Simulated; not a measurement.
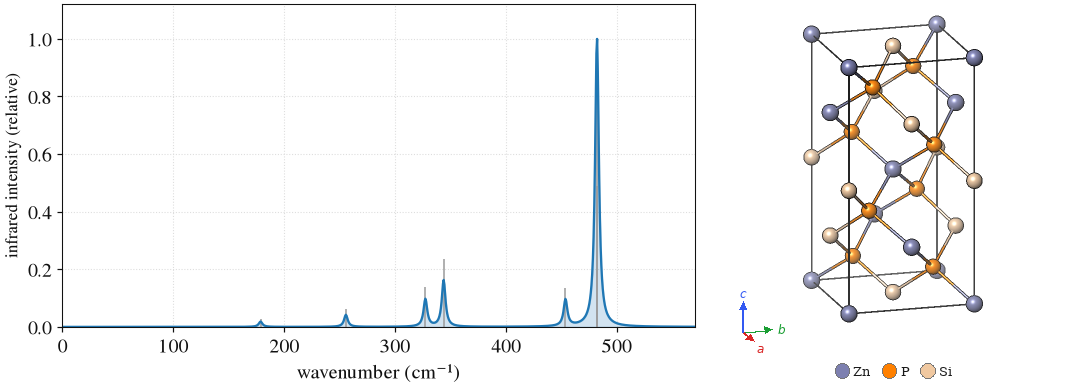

Plotted: infrared spectrum of the zone-centre phonons for ZnSiP₂, space group I-42d (No. 122) (cell built by us, not taken from a database). Lines are broadened by Lorentzians of 4 cm⁻¹ full width; the spectrum is scaled to its strongest line. These are zero-field (TO) frequencies; inactive modes don't show. The conventional cell is drawn beside the plot.

The given structure:
```cif
data_structure
_symmetry_space_group_name_H-M 'P 1'
_symmetry_Int_Tables_number 1
_cell_length_a 6.4504
_cell_length_b 6.4504
_cell_length_c 6.4504
_cell_angle_alpha 130.971
_cell_angle_beta 130.971
_cell_angle_gamma 71.860
_cell_volume 149.66
loop_
_atom_site_label
_atom_site_type_symbol
_atom_site_fract_x
_atom_site_fract_y
_atom_site_fract_z
_atom_site_occupancy
Zn1 Zn 0.00000 0.00000 0.00000 1
P1 P 0.37500 0.38954 0.51454 1
Zn2 Zn 0.75000 0.25000 0.50000 1
P2 P 0.13954 0.62500 0.01454 1
Si1 Si 0.50000 0.50000 0.00000 1
P3 P 0.87500 0.86046 0.48546 1
Si2 Si 0.25000 0.75000 0.50000 1
P4 P 0.61046 0.12500 0.98546 1
```

Method: perturbation theory at the zone centre of a relaxed insulator, optical modes (intensities summed over a level), dielectric tensors and Born charges, a negative frequency is imaginary, spin-unpolarised plane waves. Level: PBEsol.

| setting | value |
| --- | --- |
| periodic directions | 3 |
| potentials | PAW |
| wave cutoff | 420 eV |
| k mesh | 6×6×6 |

**Which are the strongest infrared lines?**

The strongest infrared line is at 482.1 cm⁻¹, followed by 482.8 (49 % of it), 344.1 (23 % of it) and 327.6 (14 % of it).

Keep in mind: response not fully shown to be converged on the k mesh.

Cost: the PBEsol phonon run behind this took 5.5 min of wall time on 4 threads of Arm Neoverse V1, with a peak memory of 2.9 GiB. Launch command: `dft run input.yaml --threads 4 --pin off --max-ram 7372MiB --backend cpu --events-out ev --progress --plain --runs-dir out`. The host was shared, and the program was a development build.
